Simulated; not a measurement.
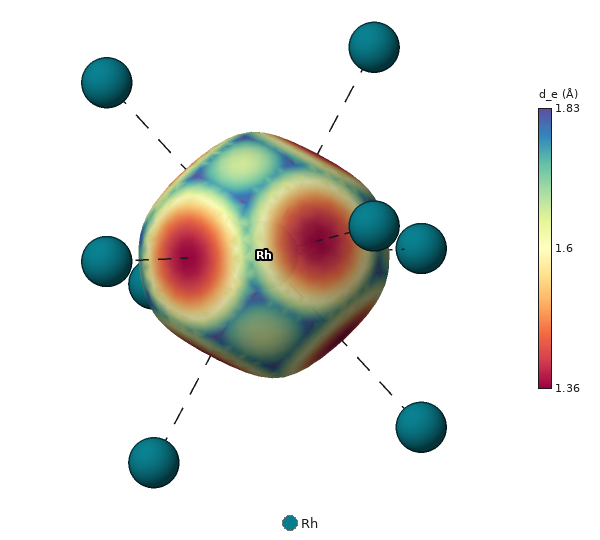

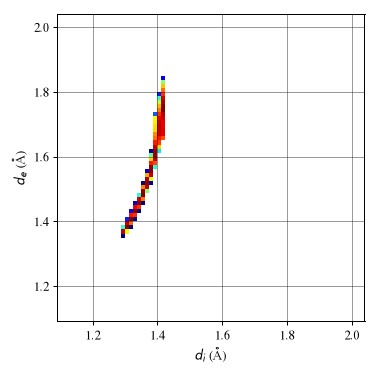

Hirshfeld surface computed for one Rh atom in Rh (Im-3m, No. 229), coloured by d_e. Dashed lines lead to the closest neighbours outside. The second picture is its fingerprint plot, coloured by area on a logarithmic scale (blue little, red much).

The surface is where the fragment's share of the procrystal density (the sum of the densities of spherically averaged neutral Hartree-Fock atoms) equals one half. d_i and d_e are the distances from the surface to the nearest nucleus inside and outside. From Rb on the atoms have core potentials, so only their outer electrons count.

The cell is taken from the input geometry of an electronic-structure calculation (not necessarily at equilibrium); the starting structure was generated, so it need not be a known form of this composition.

```
Rh
1.0
     3.07014    0.00000    0.00000
     0.00000    3.07014    0.00000
     0.00000    0.00000    3.07014
Rh
2
Direct
  0.00000 0.00000 0.00000
  0.50000 0.50000 0.50000
```

What is the shortest distance from the fragment to an atom outside it?

Answer. Rh–Rh, 2.66 Å.

How is the surface shared among contacts (nearest atom inside ··· nearest atom outside)?

Answer. Rh···Rh 100 %. The surface faces 14 neighbours with more than 2 % of its area each: 14 Rh.

Give the size and shape of the surface.

Answer. It encloses about 11.1 Å³, has an area of about 24 Å² and a globularity of 1.00 (1 for a sphere).

Where does the fingerprint reach closest to the origin?

Answer. The smallest d_i + d_e is about 2.7 Å, which belongs to the shortest contact, Rh···Rh at 2.66 Å; d_e runs from 1.36 to 1.83 Å.

Timing: the PBE single point behind this took 7 s of wall time on 2 threads (processor not recorded). The program was a development build.
